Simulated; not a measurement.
# GW calculation of ZnSe

- system: ZnSe (2 atoms in the cell)
- method: G0W0 on PBE, plane waves, PAW, no spin polarisation

The structure was built on a prototype by a generator. The geometry comes from this level: r2SCAN. It belongs to a series of runs on one base structure; here: bands and screening cutoff. Figures and captions count atoms from 1; the log counts them from 0 in places.

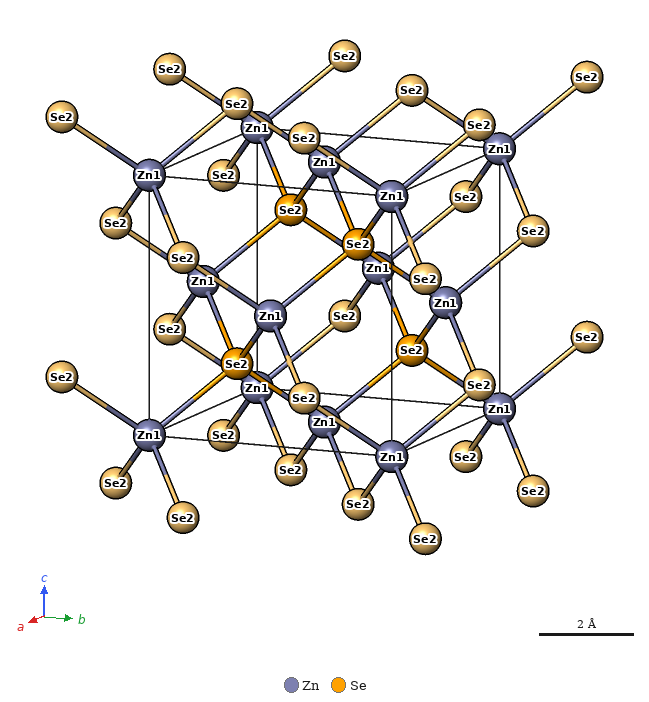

Fig. 1: The input geometry (ball-and-stick view of the cell 4 times as large as that of the calculation, set on its symmetry axes, seen slightly off an axis; neighbours outside the cell are drawn fainter; atoms are numbered from 1 in the order of the input). Near neighbours in the crystal (not all of them lie inside the picture): Zn has 4 Se at 2.45 Å; Se has 4 Zn at 2.45 Å.

## The input
```yaml
crystal:
  lattice:
    - [0.0, 2.8324206815, 2.8324206815]
    - [2.8324206815, 0.0, 2.8324206815]
    - [2.8324206815, 2.8324206815, 0.0]
  atoms:
    - { symbol: Zn, position: [0.0, 0.0, 0.0] }
    - { symbol: Se, position: [0.25, 0.25, 0.25] }
kpoints:
  mp_grid: { grid: [4, 4, 4] }
hamiltonian:
  xc: pbe
scf:
  occupations: { method: fixed }
gw:
  n_empty_bands: 170
  ecut_chi: 140
  qp_bands: [v2, c2]
  qp_kpoints: band_edges
  screening: { model: contour_deformation }
```

Run on 2 threads of Arm Neoverse V2, 24 GiB of memory available, shared host.

Launched with:
```bash
dft run input.yaml --threads 2 --pin off --max-ram 3686MiB --backend cpu --events-out ev --progress --plain --runs-dir out
```

## Log
```
Engine: dft, aarch64-unknown-linux-gnu
Pseudopotentials: kind: paw
Pseudopotential: Zn, paw, valence charge 12, recommended cutoff 420 eV (normal), Zn.paw
Pseudopotential: Se, paw, valence charge 16, recommended cutoff 420 eV (normal), Se.paw
Functional definition: PBE
  parameter kappa = 0.804
  parameter beta = 0.06672455060314922
  exchange = pbe_x(kappa = kappa, mu = beta*pi^2/3)
  correlation = pbe_c(beta = beta)
Crystal: 2 atoms, lattice volume = 45.447 Å³
Basis set: ecut = 420 eV, 893 PW (Γ)
Bands: 18, of which v1, the nominal top of the filled ones, is band 14 counted from 1 (13 counted from 0)
Symmetry: 24 space group operations
Space group: F-43m (ITA 216), of the structure as read, at distance tolerance 3.6e-5 Å
k-points: 8 of 64 (time reversal used)
Non-local potential: Zn, projectors of the file, l = 0: 2, l = 1: 2, l = 2: 3, l = 3: 1
Non-local potential: Se, projectors of the file, l = 0: 2, l = 1: 2, l = 2: 3, l = 3: 1
PAW form: soft (Blöchl's): semilocal exchange-correlation on the pseudo side does not see the compensation charge
PAW one-centre angular grid: Zn, 590 points (default); XC on 64 Gauss nodes
PAW one-centre angular grid: Se, 590 points (default); XC on 64 Gauss nodes
Initial density: superposition of atomic densities (neutral atoms: chi_scale 0, normalization atom), corrected by the library's trained network
Initial wavefunctions: pseudopotential atomic-orbital guess
Functional: x = pbe(κ = 0.804, μ = 0.2195149727645171), c = pbe(β = 0.06672455060314922)
SCF iter   1: F=—  HF=-8789.458596 eV  |F-HF|=—  |Δ(HF+E_count)|=         —  Δρ=7.18e-4  dr2=2.92e-4  ethr=1.77e-3  ⟨swp⟩=5.0  Hψ=661  notcnv=0  defer=11
preconditioner: auto → none  [insulator: Δε(μ)=1.287 eV  Ē_g=11.876 eV  n_scr=14 (ndim 8)  ℏωp=23.4 eV  f_vac=0.121  ε∞_Penn≈4.9]
SCF iter   2: F=—  HF=-8789.458563 eV  |F-HF|=—  |Δ(HF+E_count)|=   3.29e-5  Δρ=3.02e-4  dr2=2.87e-5  ethr=1.04e-6  ⟨swp⟩=2.0  Hψ=340  notcnv=0  defer=12
SCF iter   3: F=—  HF=-8789.458559 eV  |F-HF|=—  |Δ(HF+E_count)|=   3.44e-6  Δρ=1.55e-4  dr2=6.74e-6  ethr=1.02e-7  ⟨swp⟩=2.0  Hψ=256  notcnv=0  defer=7
SCF iter   4: F=—  HF=-8789.458569 eV  |F-HF|=—  |Δ(HF+E_count)|=   1.01e-5  Δρ=7.45e-5  dr2=1.35e-6  ethr=2.41e-8  ⟨swp⟩=2.0  Hψ=256  notcnv=0  defer=15
SCF iter   5: F=—  HF=-8789.458569 eV  |F-HF|=—  |Δ(HF+E_count)|=   3.28e-7  Δρ=1.67e-5  dr2=1.56e-7  ethr=4.83e-9  ⟨swp⟩=2.0  Hψ=208  notcnv=0  defer=16
SCF iter   6: F=-8789.458569 eV  HF=-8789.458569 eV  |F-HF|=6.42e-10  |Δ(HF+E_count)|=   9.80e-8  Δρ=4.48e-6  dr2=4.80e-9  ethr=3.57e-10  ⟨swp⟩=5.6  Hψ=573  notcnv=0
SCF 1 converged in 6 iterations: F = -8789.458569 eV  dr2 = 4.80e-9
  greatest PAW one-centre occupation: 1.000 electrons in one spin orbital (limit 2), on the Se atom at site 1 (counted from 0), in its partial waves of l = 2
NSCF: frozen V_eff on 8 k-points
G₀W₀ screening: q 1/8
G₀W₀ screening: q 2/8 (q-point 5)
G₀W₀ screening: q 3/8 (q-point 6)
G₀W₀ screening: q 4/8 (q-point 2)
G₀W₀ screening: q 5/8 (q-point 4)
G₀W₀ screening: q 6/8 (q-point 8)
G₀W₀ screening: q 7/8 (q-point 3)
G₀W₀ screening: q 8/8 (q-point 7)
G₀W₀ self-energy: k 1/7
G₀W₀ self-energy: k 2/7
G₀W₀ self-energy: k 3/7
G₀W₀ self-energy: k 4/7
G₀W₀ self-energy: k 5/7
G₀W₀ self-energy: k 6/7
G₀W₀ self-energy: k 7/7
NSCF: frozen V_eff on 1 k-points
SCF converged after 6 iterations
Free energy (F): -8789.458569 eV
Harris-Foulkes:  -8789.458569 eV  (|F-HF|=6.42e-10)
Internal energy: -8789.458569 eV  (E = F + TS)
E sigma→0 (E₀):  -8789.458569 eV
Fermi energy:    6.828665 eV
--- Per-component energies (eV) ---
  E_band       = -380.044665
  E_kinetic    = 250.481692
  E_local      = -4389.835986  (includes V_loc(G=0)·N_el)
  E_nonlocal   = 18.418514
  E_hartree    = 2034.764376
  E_xc         = -241.569550
  E_vxc        = -150.386304  (∫ρ·V_xc dr)
  E_paw        = -3739.448845  (= ΣΔE_a)
  E_vpaw       = -178.251370  (= ΣTr[D̂ρ^β])
  E_aug_tail   = -0.000894  (compensation charges beyond the density's cutoff)
  E_ewald      = -2722.267877
  E_smearing   = -0.000000  (= −TS)
  E_closure    = -0.000000  (closes the sum)
  Σ components = -8789.458569   (vs F -8789.458569, Δ=0.00e0)
--- Band table (eV; the first three rows and the last of 8) ---
  k-point 0: bands = ["-39.9867", "-39.9867", "-39.9867", "-39.9822", "-39.9822", "-6.4384", "0.2551", "0.2551", "0.2551", "0.6246", "0.6246", "6.8287", "6.8287", "6.8287", "8.1102", "12.6167", "12.6167", "12.6167"]
  k-point 1: bands = ["-39.9867", "-39.9866", "-39.9866", "-39.9822", "-39.9822", "-6.0739", "0.3058", "0.3058", "0.3177", "0.6247", "0.6247", "3.7706", "6.3491", "6.3491", "9.5663", "13.2506", "13.2506", "13.3894"]
  k-point 2: bands = ["-39.9866", "-39.9865", "-39.9865", "-39.9822", "-39.9822", "-5.6434", "0.3427", "0.3427", "0.6431", "0.6431", "0.7847", "1.5816", "5.9561", "5.9561", "9.3599", "13.1980", "13.1980", "15.3934"]
  k-point 7: bands = ["-39.9866", "-39.9866", "-39.9863", "-39.9822", "-39.9821", "-5.3681", "0.3725", "0.4622", "0.5921", "0.5950", "0.9271", "2.1243", "4.0543", "4.1527", "12.2994", "12.3769", "13.7818", "14.5314"]
--- G₀W₀: contour deformation, 7 samples at zero and on the imaginary axis and 2 off it, 64 q-points, 170 empty bands' worth ---
  eigenvalues of the whole cell's RPA ε∞ on this k-mesh (on a slab, of 1 + 4πα/V) = 13.5736, 13.5736, 13.5736; static W/v taken at q = 0 is 0.073672
  bands read: the sum over 184 bands ends inside a degenerate multiplet in 3 slots, whose members it reads at an even weight; the widest, k=0: bands 184 to 186 (counted from 1) at 1/3 each
  gw.qp_kpoints: band_edges: 7 of 8 stored k-points solved, in 1 pass; an edge of the gap read off the rows below is read off those points alone
    valence top: of the k-points left out ik 5 came nearest to being solved in a further pass, in band 14 (counted from 1, as in the quasiparticle table): it holds the edge there only if its correction is more favourable than any solved in that band by at least 0.915 eV; those differ by 0.079 eV
    conduction bottom: of the k-points left out ik 5 came nearest to being solved in a further pass, in band 15 (counted from 1, as in the quasiparticle table): it holds the edge there only if its correction is more favourable than any solved in that band by at least 2.540 eV; those differ by 0.311 eV
    ik  band        ε_KS         Σx   Σc(E_QP)       V_xc       Z   E_QP_lin       E_QP  E_QP is
     0    13      6.8287   -21.9674     2.3203   -18.8656  0.7523     6.0201     6.0472  root
     0    14      6.8287   -21.9674     2.3203   -18.8656  0.7523     6.0201     6.0472  root
     0    15      8.1102    -9.4860    -4.1030   -13.8054  0.7773     8.3279     8.3266  root
     0    16     12.6167    -6.9223    -4.5538   -11.6543  0.7621    12.7960    12.7949  root
     1    13      6.3491   -21.1001     2.3625   -17.9343  0.7500     5.5160     5.5459  root
     1    14      6.3491   -21.1001     2.3625   -17.9343  0.7500     5.5160     5.5459  root
     1    15      9.5663    -8.9455    -4.2201   -13.3817  0.7725     9.7837     9.7824  root
     1    16     13.2506    -7.1729    -4.6712   -12.0255  0.7552    13.4331    13.4320  root
     2    13      5.9561   -20.4533     2.4250   -17.2067  0.7474     5.1020     5.1345  root
     2    14      5.9561   -20.4533     2.4250   -17.2067  0.7474     5.1020     5.1345  root
     2    15      9.3599    -8.7794    -4.1483   -13.1273  0.7750     9.5607     9.5596  root
     2    16     13.1980    -7.1402    -4.5229   -11.8016  0.7577    13.3371    13.3365  root
     3    13      5.5723   -19.9977     2.4952   -16.6651  0.7446     4.7000     4.7350  root
     3    14      5.5723   -19.9977     2.4952   -16.6651  0.7446     4.7000     4.7350  root
     3    15     10.7391    -8.6319    -4.2743   -13.1136  0.7681    10.9477    10.9464  root
     3    16     10.8472    -7.8151    -4.1716   -12.0506  0.7712    10.9112    10.9111  root
     4    13      4.3747   -19.2724     2.7881   -15.6136  0.7330     3.4610     3.5039  root
     4    14      5.2303   -19.4177     2.5478   -16.0212  0.7418     4.3445     4.3816  root
     4    15     10.5675    -8.1733    -4.1035   -12.3798  0.7728    10.6708    10.6705  root
     4    16     12.4161    -8.5682    -4.5881   -13.3561  0.7533    12.6173    12.6159  root
     6    13      4.6327   -18.3954     2.6381   -14.8968  0.7354     3.7321     3.7723  root
     6    14      4.6327   -18.3954     2.6381   -14.8968  0.7354     3.7321     3.7723  root
     6    15      9.7954    -6.9997    -3.7370   -10.6424  0.7825     9.7014     9.7011  root
     6    16     10.2785    -8.9047    -4.0061   -13.0428  0.7728    10.4110    10.4106  root
     7    13      4.0543   -20.4098     3.2073   -16.2728  0.7263     3.0701     3.1246  root
     7    14      4.1527   -16.7620     2.5225   -13.3941  0.7323     3.2668     3.3074  root
     7    15     12.2994    -8.0631    -4.0646   -12.1057  0.7650    12.2774    12.2774  root
     7    16     12.3769   -10.0659    -4.9010   -15.3586  0.7437    12.7746    12.7687  root
```

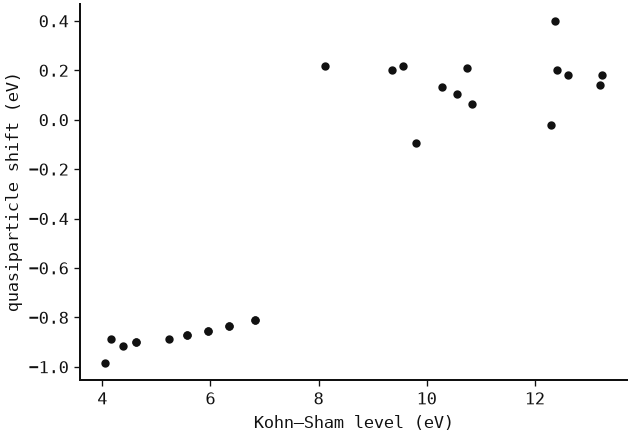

Fig. 2: Quasiparticle corrections (linearised) against the Kohn–Sham levels, for the bands and k-points computed. On this mesh the gap goes from 1.28 to 2.28 eV.

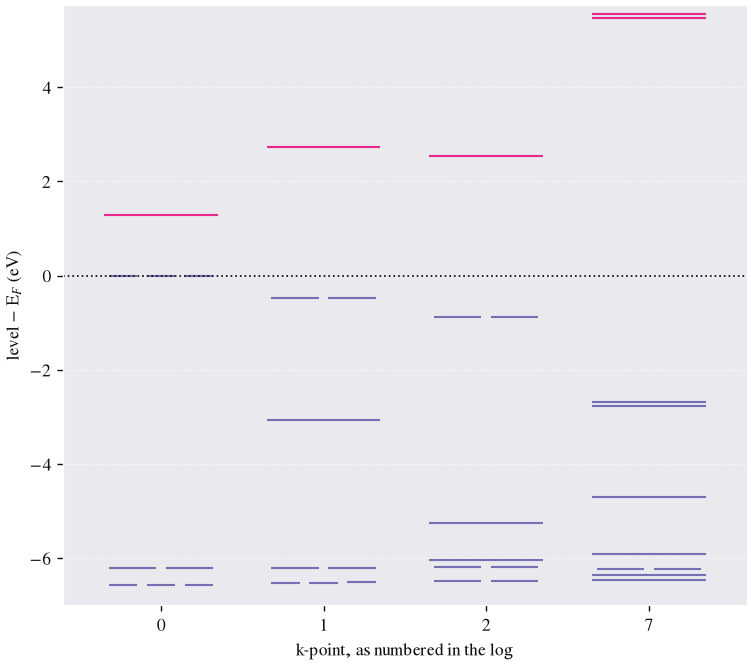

Fig. 3: Kohn–Sham levels near the Fermi level (dotted) at the few k-points that the log prints; levels within 0.02 eV of each other stand side by side. Among these points the highest filled and lowest empty levels are 1.28 eV apart, which is the gap on the mesh.

## Results in brief

| quantity | value |
| --- | --- |
| outcome | converged |
| space group (tolerance 0.01 Å) | F-43m (216) |
| electrons treated | 28 |
| free energy | −8789.4586 eV |
| Fermi energy | 6.829 eV |
| gap on the k-point mesh | 1.28 eV |
| quasiparticle gap on the mesh | 2.28 eV |
| wall time | 26 s (CPU time 51 s) |
| peak memory | 0.45 GiB |

## Remarks

The GW levels are not extrapolated in basis or mesh.
